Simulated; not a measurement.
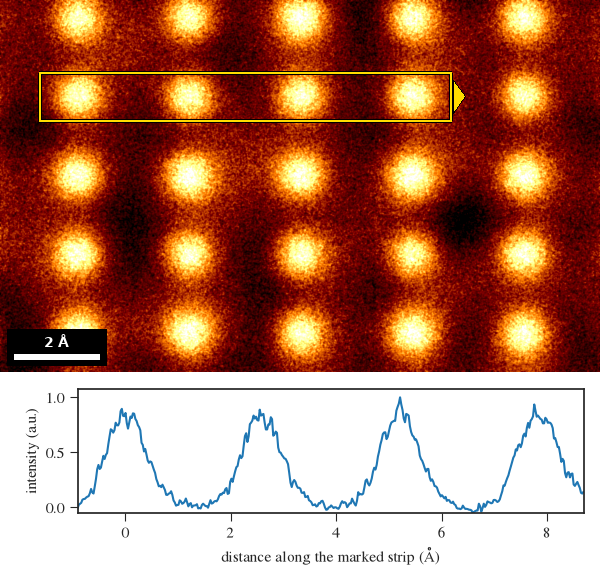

Integrated-DPC-like image of Pt (Pm-3m, No. 221) along [110]. Simulated as the projected potential of neutral atoms (B = 0.5 Å²) blurred by a 0.68 Å probe, the thin-sample limit of integrated differential phase contrast. The display is stretched by a gamma of 0.8; percentages refer to the linear signal. Shot noise and the speckle of an amorphous layer were added. Structure used: the geometry given to an electronic-structure calculation, possibly off equilibrium; the starting structure was generated, so it need not be a known form of this composition.

```cif
data_structure
_symmetry_space_group_name_H-M 'Pm-3m'
_symmetry_Int_Tables_number 221
_cell_length_a 2.6034
_cell_length_b 2.6034
_cell_length_c 2.6034
_cell_angle_alpha 90.000
_cell_angle_beta 90.000
_cell_angle_gamma 90.000
_cell_volume 17.64
loop_
_atom_site_label
_atom_site_type_symbol
_atom_site_symmetry_multiplicity
_atom_site_Wyckoff_symbol
_atom_site_fract_x
_atom_site_fract_y
_atom_site_fract_z
_atom_site_occupancy
Pt1 Pt 1 a 0.00000 0.00000 0.00000 1
```

The curve is the intensity along the marked strip, in the direction of its arrowhead, with zero distance at the first column. Brightness is counted from the darkest point of the image.

### Assign the peaks of the line profile.

```tsv
position (Å)	atoms per repeat along the beam	height (% of the highest)
0.0	1 Pt	100
2.6	1 Pt	100
5.2	1 Pt	100
7.8	1 Pt	100
```

Cost: a run of the calculation behind this took 14 s of wall time on 2 threads of Intel Xeon Platinum 8375C (Ice Lake), with a peak memory of 0.47 GiB. Launch command: `dft run input.yaml --threads 2 --pin off --max-ram 6144MiB --backend cpu --events-out ev --progress --plain --runs-dir out`. The host was shared with other jobs. The program was a development build.
